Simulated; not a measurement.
**Run report: Li, geometry relaxation**

- system: Li (Fm-3m, 1 atom in the cell)
- method: DFT, PBE, PAW with the program's default frozen-core files, scalar-relativistic, no spin polarisation

The structure was built on a prototype by a generator; it need not be a known phase. It belongs to a series of runs on one base structure; here: cell relaxed at zero pressure. Figures and captions count atoms from 1; the log counts them from 0 in places.

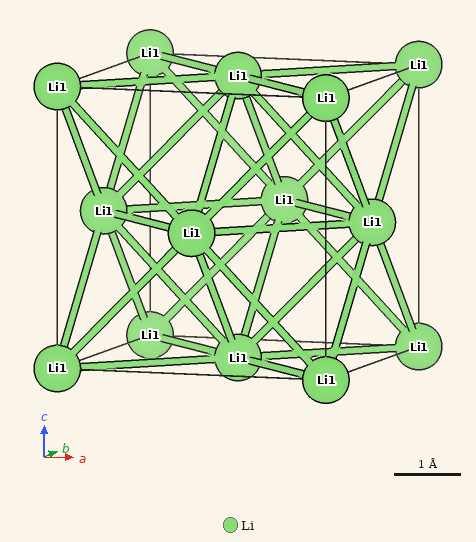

Fig. 1: The input geometry (ball-and-stick view of the cell 4 times as large as that of the calculation, set on its symmetry axes, seen slightly off an axis; atoms are numbered from 1 in the order of the input). An atom can appear more than once, as a periodic image. Near neighbours in the periodic cell (some may lie outside the picture): Li has 12 Li at 3.06 Å.

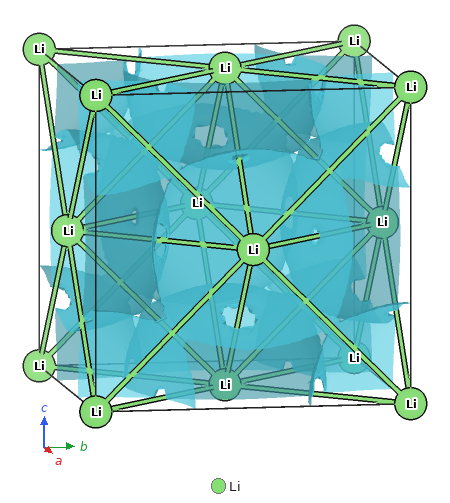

Fig. 2: Isosurface of the ELF at 0.55 (cyan), seen slightly off an axis. Core shells and regions of very low density are left out. Sticks mark near contacts. The outline is the cell set on symmetry axes. Profiles from the grid: Li–Li (3.06 Å): the ELF is about 0.55 at the midpoint (metallic bonding. In a PAW calculation such maps are meaningful between the atoms, not at the nuclei.

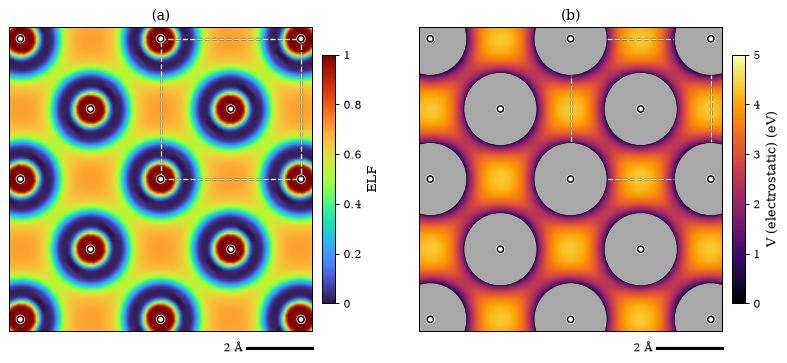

Fig. 3: (a) ELF; (b) electrostatic potential (local pseudopotential plus Hartree) felt by an electron on the (100) plane of the conventional cell. Circles mark the nuclei in the plane (Li). Grey discs, where drawn, cover atomic cores. Atoms in the plane: Li. Li–Li (3.06 Å): the ELF is about 0.55 at the midpoint (nearly free electrons, as in a simple metal).  The strong features right at Li lie inside the PAW spheres (semicore, d or f shells) and say nothing about bonding. Outside the cores the potential energy rises away from the atoms and is highest about 2.1 Å from the nearest atoms; outside the discs it spans about 3 eV, and its zero is arbitrary.

These pictures come from the run below.

**Input file**
```yaml
crystal:
  lattice:
    - [0.0, 2.1612712567, 2.1612712567]
    - [2.1612712567, 0.0, 2.1612712567]
    - [2.1612712567, 2.1612712567, 0.0]
  atoms:
    - { symbol: Li, position: [0.0, 0.0, 0.0] }
kpoints:
  mp_grid: { grid: [16, 16, 16] }
scf:
  occupations: { method: fermi_dirac, width: 0.08 }
hamiltonian:
  xc: pbe
  pseudopotentials: { kind: paw }
output:
  forces: true
  stress: true
  write_density: true
  write_potential: true
  elf: true
  volumetric_format: npy
relax:
  f_tol: 0.005
  max_steps: 40
  cell: {}
```

Command:
```bash
dft run input.yaml --threads 1 --pin off --max-ram 3584MiB --backend cpu --events-out ev --progress --plain --runs-dir out
```

**The program's output**
```
Engine: dft, aarch64-unknown-linux-gnu
Pseudopotentials: kind: paw
Pseudopotential: Li, paw, valence charge 3, recommended cutoff 420 eV (normal), Li.paw
Functional definition: PBE
  parameter kappa = 0.804
  parameter beta = 0.06672455060314922
  exchange = pbe_x(kappa = kappa, mu = beta*pi^2/3)
  correlation = pbe_c(beta = beta)
Crystal: 1 atoms, lattice volume = 20.191 Å³
Basis set: ecut = 420 eV, 411 PW (Γ), exchange–correlation on 48×48×48 points (8 copies of the dense FFT grid, shifted against one another)
Bands: 6, of which v1, the nominal top of the filled ones, is band 2 counted from 1 (1 counted from 0)
Symmetry: 48 space group operations
Space group: Fm-3m (ITA 225), of the structure as read, at distance tolerance 2.7e-5 Å
k-points: 145 of 4096
Non-local potential: Li, projectors of the file, l = 0: 3, l = 1: 2, l = 2: 1
PAW form: soft (Blöchl's): semilocal exchange-correlation on the pseudo side does not see the compensation charge
PAW one-centre angular grid: Li, 110 points (default); XC on 64 Gauss nodes
Initial density: superposition of atomic densities (neutral atoms: chi_scale 0, normalization atom), corrected by the library's trained network
Initial wavefunctions: pseudopotential atomic-orbital guess
Functional: x = pbe(κ = 0.804, μ = 0.2195149727645171), c = pbe(β = 0.06672455060314922)
SCF iter   1: F=—  HF=-204.694584 eV  |F-HF|=—  |Δ(HF+E_count)|=         —  Δρ=2.14e-4  dr2=9.70e-6  ethr=1.77e-3  ⟨swp⟩=4.1  Hψ=6691  notcnv=0
preconditioner: auto → none  [metal: Δε(μ)=0.017 eV  Ē_g=10.551 eV  σ=0.080 eV  W_gap=0.05  n_scr=0 (ndim 8)  ℏωp=8.3 eV  f_vac=0.000  D(μ)=0.43/eV (n_scr^D=0)]
SCF iter   2: F=—  HF=-204.694585 eV  |F-HF|=—  |Δ(HF+E_count)|=   7.90e-7  Δρ=1.10e-4  dr2=2.60e-6  ethr=3.23e-7  ⟨swp⟩=1.9  Hψ=2185  notcnv=0
iter 3 did not close the SCF: its close was put off for the readings that it lacked (scf_convergence_deferred on its scf_iter line)
SCF iter   3: F=-204.694586 eV  HF=-204.694586 eV  |F-HF|=6.47e-9  |Δ(HF+E_count)|=   1.50e-6  Δρ=6.74e-6  dr2=5.90e-9  ethr=8.67e-8  ⟨swp⟩=2.0  Hψ=1077  notcnv=0
iter 4 did not close the SCF: its close was put off for the readings that it lacked (scf_convergence_deferred on its scf_iter line)
SCF iter   4: F=-204.694586 eV  HF=-204.694586 eV  |F-HF|=7.11e-11  |Δ(HF+E_count)|=   5.07e-9  Δρ=8.61e-7  dr2=1.41e-10  ethr=1.97e-10  ⟨swp⟩=2.3  Hψ=1093  notcnv=0
iter 5 did not close the SCF: its close was put off for the readings that it lacked (scf_convergence_deferred on its scf_iter line)
SCF iter   5: F=-204.694586 eV  HF=-204.694586 eV  |F-HF|=5.40e-12  |Δ(HF+E_count)|=  8.04e-11  Δρ=2.50e-7  dr2=1.01e-11  ethr=4.69e-12  ⟨swp⟩=2.0  Hψ=1091  notcnv=0
SCF iter   6: F=-204.694586 eV  HF=-204.694586 eV  |F-HF|=2.84e-14  |Δ(HF+E_count)|=  6.00e-12  Δρ=5.68e-8  dr2=4.32e-13  ethr=1.00e-12  ⟨swp⟩=2.6  Hψ=2484  notcnv=0
SCF 1 converged in 6 iterations: F = -204.694586 eV  dr2 = 4.32e-13
  greatest PAW one-centre occupation: 1.000 electrons in one spin orbital (limit 2), on the Li atom at site 0 (counted from 0), in its partial waves of l = 0
relax step   1: F+E_penalty+E_count = -204.69458601 eV  Δ(F+E_penalty+E_count) = +0.000e0 eV  max|allowed force component| = 0.000e0 eV/Å  Δτ_max = 0.0000 Å  P = +0.012 GPa  Ω = 20.191 Å³  (6 SCF iters, accepted)
Initial density: handed on by an earlier stage of this run
Initial wavefunctions: pseudopotential atomic-orbital guess (no wavefunctions were taken with the density)
iter 1 solved again at ethr=3.45e-10 eV; its pass at ethr=3.10e-3 eV (dr2=1.03e-8 eV) is discarded
SCF iter   1: F=—  HF=-204.694585 eV  |F-HF|=—  |Δ(HF+E_count)|=         —  Δρ=1.18e-7  dr2=1.39e-12  ethr=3.45e-10  ⟨swp⟩=3.3  Hψ=9579  notcnv=0
SCF iter   2: F=-204.694586 eV  HF=-204.694586 eV  |F-HF|=4.83e-13  |Δ(HF+E_count)|=   8.31e-7  Δρ=5.89e-8  dr2=4.81e-13  ethr=1.00e-12  ⟨swp⟩=5.6  Hψ=4125  notcnv=0
SCF 2 converged in 2 iterations: F = -204.694586 eV  dr2 = 4.81e-13
relax step   2: F+E_penalty+E_count = -204.69458601 eV  Δ(F+E_penalty+E_count) = +5.684e-14 eV  max|allowed force component| = 0.000e0 eV/Å  Δτ_max = 0.0000 Å  P = +0.012 GPa  Ω = 20.191 Å³  stress off target by 1.23e-2 GPa  SCF on the basis re-selected at this cell (its energy is not comparable with the rows above)  (2 SCF iters)
basis re-selected at this cell: Δ(F+E_penalty+E_count) = +5.684e-14 eV, ΔP = +0.000 GPa vs the last step (what re-selecting the basis moved, of the pressure what is left beyond the Pulay correction that the steps carried, after the strain that the cell walked since its last selection, with what the two solves' SCF thresholds leave and, on support functions, any second-order correction that the steps lacked; it is no measure of the basis error at this ecutwfc). This SCF's stress stands 1.23e-2 GPa from its target on what of the cell is left free (relax.cell.stress_tol is 5.00e-2 GPa) and its largest allowed force component is 0.00e0 eV/Å (relax.f_tol is 5.00e-3 eV/Å): within both
SCF converged after 2 iterations
Free energy (F): -204.694586 eV
Harris-Foulkes:  -204.694586 eV  (|F-HF|=4.83e-13)
Internal energy: -204.685367 eV  (E = F + TS)
E sigma→0 (E₀):  -204.689976 eV
Entropy (-TS):   -0.009219 eV (-9.219 meV/atom)
Fermi energy:    1.021606 eV
--- Per-component energies (eV) ---
  E_band       = -91.264355
  E_kinetic    = 21.218986
  E_local      = -132.052904  (includes V_loc(G=0)·N_el)
  E_nonlocal   = -33.243300
  E_hartree    = 39.208816
  E_xc         = -10.074167
  E_vxc        = -12.968310  (∫ρ·V_xc dr)
  E_paw        = -21.012018  (= ΣΔE_a)
  E_vpaw       = -12.636473  (= ΣTr[D̂ρ^β])
  E_aug_tail   = 0.000007  (compensation charges beyond the density's cutoff)
  E_ewald      = -68.730787
  E_smearing   = -0.009219  (= −TS)
  E_closure    = 0.000000  (closes the sum)
  Σ components = -204.694586   (vs F -204.694586, Δ=0.00e0)
--- Forces (eV/Å), atoms counted from 1 ---
  atom   1  Li     0.00000000    -0.00000000     0.00000000
  max |Σ_I F_I| component: 7.56e-31 eV/Å
--- Stress (GPa, compression-positive) ---
        0.012264       0.000000      -0.000000
        0.000000       0.012264      -0.000000
        0.000000       0.000000       0.012264
  P = ⅓ Tr σ = 0.0123 GPa (0.123 kbar)
--- Band table (eV; the first three rows and the last of 145) ---
  k-point 0: bands = ["-45.4722", "-2.5432", "15.4271", "15.4271", "15.4271", "19.3115"]
  k-point 1: bands = ["-45.4715", "-2.4732", "14.6450", "15.2640", "15.2640", "18.6327"]
  k-point 2: bands = ["-45.4695", "-2.2628", "12.8935", "14.8979", "14.8979", "18.5317"]
  k-point 144: bands = ["-45.4480", "4.5397", "4.5397", "5.4358", "9.7579", "18.1209"]
--- Relaxed structure (1 steps of the walk, 1 accepted, 1 SCFs on fresh bases) ---
  F+E_penalty+E_count = -204.69458601 eV   max|allowed force component| = 0.000e0 eV/Å   (the final SCF, on the basis selected at the relaxed cell)
  cell:  # Å, volume = 20.1910 Å³
    - [0.0, 2.1612712567, 2.1612712567]
    - [2.1612712567, 0.0, 2.1612712567]
    - [2.1612712567, 2.1612712567, 0.0]
  atoms:
    - { symbol: Li, position: [0.0, 0.0, 0.0] }
```

**File rho_z.tsv**
```
# z_ang	rho[e/angstrom^3]
# format = dft-planar-average/11
# lattice	0.000000000	2.161271257	2.161271257
# lattice	2.161271257	0.000000000	2.161271257
# lattice	2.161271257	2.161271257	0.000000000
# sites	1
# site	3	0.000000000	0.000000000	0.000000000
0.000000	4.671232e-1
0.127354	4.291598e-1
0.254708	3.330812e-1
0.382062	2.203165e-1
0.509417	1.301920e-1
0.636771	7.950038e-2
0.764125	6.029123e-2
0.891479	5.533942e-2
1.018833	5.395692e-2
1.146187	5.351132e-2
1.273541	5.356271e-2
1.400895	5.365882e-2
1.528250	5.368136e-2
1.655604	5.365882e-2
1.782958	5.356271e-2
1.910312	5.351132e-2
2.037666	5.395692e-2
2.165020	5.533942e-2
2.292374	6.029123e-2
2.419728	7.950038e-2
2.547083	1.301920e-1
2.674437	2.203165e-1
2.801791	3.330812e-1
2.929145	4.291598e-1
```

**File v_z.tsv**
```
# z_ang	v_es[eV]	v_tot[eV]
# format = dft-planar-average/11
# xc	pbe
# density_cutoff_ev	1680
# datasets	Li=:simpson_from_first_knot:soft
# lattice	0.000000000	2.161271257	2.161271257
# lattice	2.161271257	0.000000000	2.161271257
# lattice	2.161271257	2.161271257	0.000000000
# sites	1
# site	3	0.000000000	0.000000000	0.000000000
0.000000	-3.506437e0	-1.098930e1
0.127354	-3.314984e0	-1.074524e1
0.254708	-2.777741e0	-1.006976e1
0.382062	-1.985768e0	-9.060616e0
0.509417	-1.044547e0	-7.858547e0
0.636771	-4.572018e-2	-6.647861e0
0.764125	9.006215e-1	-5.546994e0
0.891479	1.651851e0	-4.699412e0
1.018833	2.139384e0	-4.244279e0
1.146187	2.473306e0	-4.002588e0
1.273541	2.732627e0	-3.768084e0
1.400895	2.889443e0	-3.608049e0
1.528250	2.942666e0	-3.562244e0
1.655604	2.889443e0	-3.608049e0
1.782958	2.732627e0	-3.768084e0
1.910312	2.473306e0	-4.002588e0
2.037666	2.139384e0	-4.244279e0
2.165020	1.651851e0	-4.699412e0
2.292374	9.006215e-1	-5.546994e0
2.419728	-4.572018e-2	-6.647861e0
2.547083	-1.044547e0	-7.858547e0
2.674437	-1.985768e0	-9.060616e0
2.801791	-2.777741e0	-1.006976e1
2.929145	-3.314984e0	-1.074524e1
```

**Trajectory as extended XYZ (Å, eV, eV/Å), 2 frames, from step=1 to step=2**
```
1
Lattice="0.0000 2.1613 2.1613 2.1613 0.0000 2.1613 2.1613 2.1613 0.0000" Properties=species:S:1:pos:R:3:forces:R:3 step=1 energy=-204.69459 pressure_GPa=0.01
Li    0.0000    0.0000    0.0000    0.0000   0.0000   0.0000
1
Lattice="0.0000 2.1613 2.1613 2.1613 0.0000 2.1613 2.1613 2.1613 0.0000" Properties=species:S:1:pos:R:3:forces:R:3 step=2 energy=-204.69459 pressure_GPa=0.01
Li    0.0000    0.0000    0.0000    0.0000   0.0000   0.0000
```

**Summary**

- outcome: converged
- space group (tolerance 0.01 Å): Fm-3m (225)
- electrons treated: 3
- free energy: −204.6946 eV
- Fermi energy: 1.022 eV
- pressure: 0.01 GPa
- final volume: 20.19 Å³
- largest force (length of the vector) at the end: under 0.001 eV/Å
- final cell: a = 3.056 Å, b = 3.056 Å, c = 3.056 Å, α = 60.00°, β = 60.00°, γ = 60.00°
- hardware: 1 thread of Arm Neoverse V2, 112 GiB of memory available, shared host
- wall time: 2.2 s
- peak memory: 0.28 GiB
